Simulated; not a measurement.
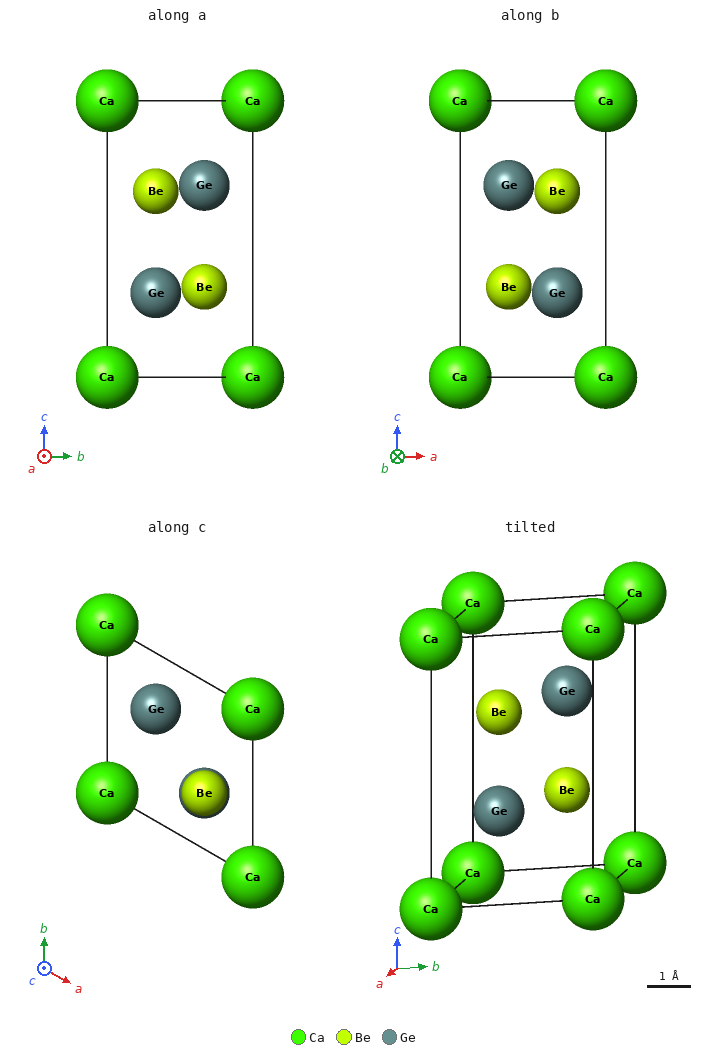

This spheres-only model is shown along the a axis, along the b axis, along the c axis and slightly off an axis. Lines trace the edges of the conventional unit cell.

Lattice parameters: a = 3.991 Å, b = 3.991 Å, c = 6.568 Å, α = 90.00°, β = 90.00°, γ = 120.00°.

**Turn the picture into a table of Wyckoff sites, with free fractional coordinates to two decimals.**

Space group P-3m1 (No. 164).
| atom | site | x | y | z |
| --- | --- | --- | --- | --- |
| Ca | 1a | 0.00 | 0.00 | 0.00 |
| Be | 2d | 0.3333 | 0.6667 | 0.33 |
| Ge | 2d | 0.3333 | 0.6667 | 0.69 |

The cell started as a structure type filled with these elements by a generator (whether the compound takes this form wasn't checked). The structure drawn was relaxed with DFT PBE, scalar-relativistic, plane waves, PAW.

Cost: the PBE cell relaxation behind this (5 atoms in its input) took 63 s on one thread of Arm Neoverse V1, with a peak memory of 0.48 GiB. The host was shared, so the time is rough. The program was a development build.
